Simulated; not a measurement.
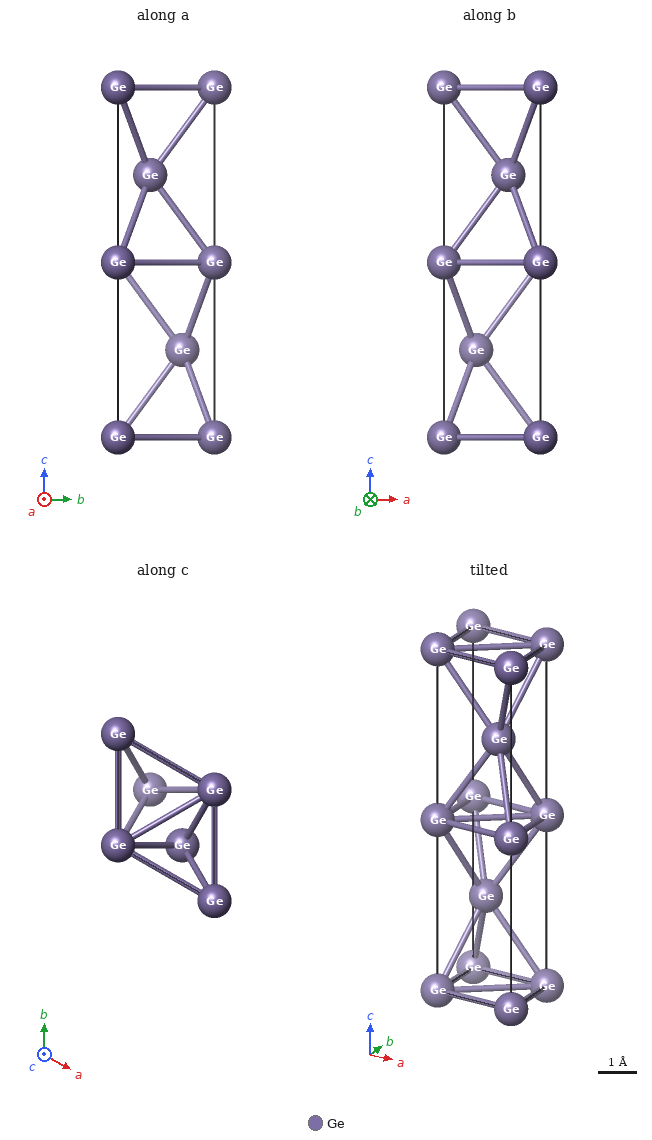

An orthographic ball-and-stick view of the structure, along the a axis, along the b axis, along the c axis and slightly off an axis. The wireframe shows the conventional unit cell.

Lattice parameters: a = 2.943 Å, b = 2.943 Å, c = 9.249 Å, α = 90.00°, β = 90.00°, γ = 120.00°.

Q: Put the structure into a table of Wyckoff sites.

A: Space group P6_3/mmc (No. 194).
```csv
atom,site,x,y,z
Ge,2a,0.0000,0.0000,0.0000
Ge,2c,0.3333,0.6667,0.2500
```

Origin of the cell: a structure type filled with this element by a generator (whether the element takes this form wasn't checked). Earlier steps of the study may have refined or changed the cell and positions. The program was used for an electronic-structure calculation on it.

At this level of theory the cell isn't at rest (compressed, at 7 GPa), so its distances can differ from those at equilibrium, the more so the softer the solid.

Cost: the r2SCAN equation of state behind this (4 atoms in its input) took 30 s of wall time on one thread of Intel Xeon Platinum 8259CL (Skylake/Cascade Lake). The host was shared, and the program was a development build.
